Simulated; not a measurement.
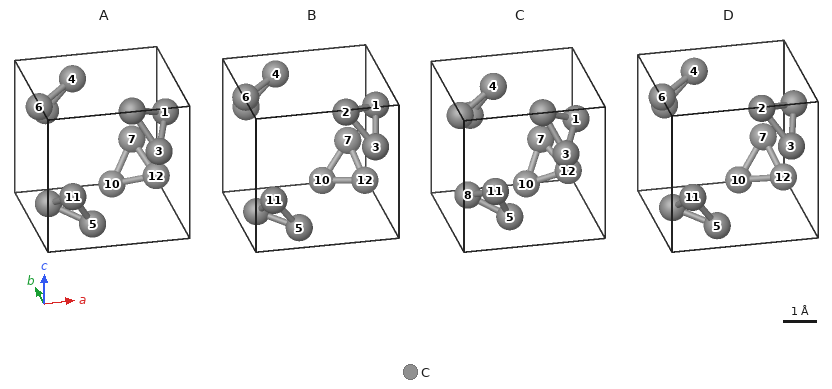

4 geometries from one relaxation of crystalline C (a generated structure, set up in P23) (coarse preliminary run), in shuffled order. A ball-and-stick model of the cell of the calculation, seen from a free direction.

Theory: DFT PBE, scalar-relativistic, plane waves, PAW. Settings: plane-wave cutoff 420 eV; k-point mesh 4 × 4 × 4; occupations gaussian; smearing width 0.1 eV; no spin polarisation; cell and atoms relaxed; force threshold 0.04 eV/Å; at most 70 steps.

Question: Order the frames from highest to lowest energy.

Answer: B, D, A, C. They are steps 0, 3, 5, 10, at +409 meV per atom, +286 meV per atom, +223 meV per atom relative to the last. The largest moves relative to the cell, 0.54 Å, are those of C atoms. The volume changes by −3.9 %, with a = b = c 4.512 → 4.453 Å (−1.3 %). Among the contacts that change: C–C 1.506 → 2.459 Å, C–C 1.970 → 2.459 Å, C–C 1.659 → 1.475 Å, C–C 1.457 → 1.449 Å. Near contacts open: C–C (1.51 → 2.46 Å). Among the angles between lasting bonds that change: C–C–C 141.4° → 150.0°, C–C–C 152.3° → 150.0°. The space group (tolerance 0.01 Å) goes from P23 (No. 195) to P4_232 (No. 208). The energy falls by 409 meV per atom in 8 accepted moves (10 points after the start). Largest force component: 2 eV/Å at the start, 0.0059 eV/Å at the end. The pressure goes from 33.30 to −0.35 GPa. The line search rejected the trial step at point 7 of the run, counted from 0. The SCF was repeated once at an unchanged geometry on a basis and grid sized afresh for the cell, which shifted the energy by 1.0 meV per atom at most.

The PBE cell relaxation behind this (12 atoms in its input) took 35 s on one thread of Intel Xeon Platinum 8259CL (Skylake/Cascade Lake), with a peak memory of 0.38 GiB. The command was `dft run input.yaml --threads 1 --pin off --max-ram 2560MiB --backend cpu --events-out ev --progress --plain --runs-dir out`. The host was shared with other jobs. The program was a development build.
